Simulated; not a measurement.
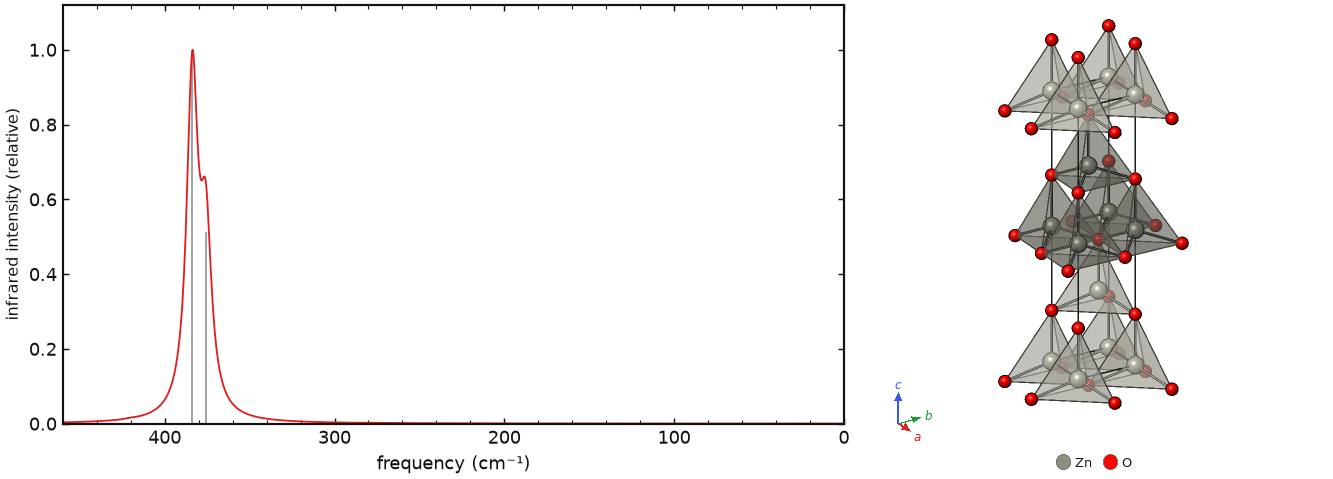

Plotted: infrared spectrum of the zone-centre phonons for ZnO, space group P6_3mc (No. 186) (cell built by us, not taken from a database). Lines are broadened by Lorentzians of 8 cm⁻¹ full width; the spectrum is scaled to its strongest line. These are zero-field (TO) frequencies; inactive modes don't show. The conventional cell is drawn beside the plot.

Starting cell:
```xyz
8
Lattice="3.2226 0.0000 0.0000 -1.6113 2.7909 0.0000 0.0000 0.0000 10.4701" Properties=species:S:1:pos:R:3 pbc="T T T"
Zn    0.0000    0.0000   -0.0051
Zn    0.0000    1.8606    2.6139
Zn    0.0000    0.0000    5.2299
Zn    1.6113    0.9303    7.8490
O     0.0000    0.0000    1.9687
O     0.0000    1.8606    4.5838
O     0.0000    0.0000    7.2038
O     1.6113    0.9303    9.8188
```

How it was computed, with an electronic-structure code: perturbation theory at the zone centre of a relaxed insulator, optical modes (intensities summed over a level), dielectric tensors and Born charges, a negative frequency is imaginary, spin-unpolarised plane waves. Level: PBEsol.

periodic directions 3; potentials PAW; wave cutoff 420 eV; k mesh 9×9×2.

**Which are the strongest infrared lines?**

The strongest infrared line is at 383.8 cm⁻¹, followed by 375.8 (51 % of it).

Limits of the calculation: response not fully shown to be converged on the k mesh.

The computed values:

| frequency (cm⁻¹) | degeneracy | infrared ((debye/Å)²/amu) |
| --- | --- | --- |
| 64.1 | 2 | 0 |
| 66.6 | 2 | 0 |
| 85.9 | 2 | 0.001 |
| 182.0 | 1 | 0 |
| 182.9 | 1 | 0 |
| 253.7 | 1 | 0.009 |
| 375.8 | 1 | 33.3 |
| 383.8 | 2 | 64.9 |
| 400.8 | 2 | 0 |
| 404.8 | 2 | 0 |
| 419.9 | 2 | 0.128 |
| 535.0 | 1 | 0.009 |
| 536.1 | 1 | 0 |
| 540.9 | 1 | 0 |

Timing: the PBEsol phonon run behind this took 3.3 min (wall time) on 4 threads of Intel Xeon Platinum 8488C (Sapphire Rapids), with a peak memory of 3.2 GiB. The command was `dft run input.yaml --threads 4 --pin off --max-ram 7372MiB --backend cpu --events-out ev --progress --plain --runs-dir out`. The host was shared, and the program was a development build.
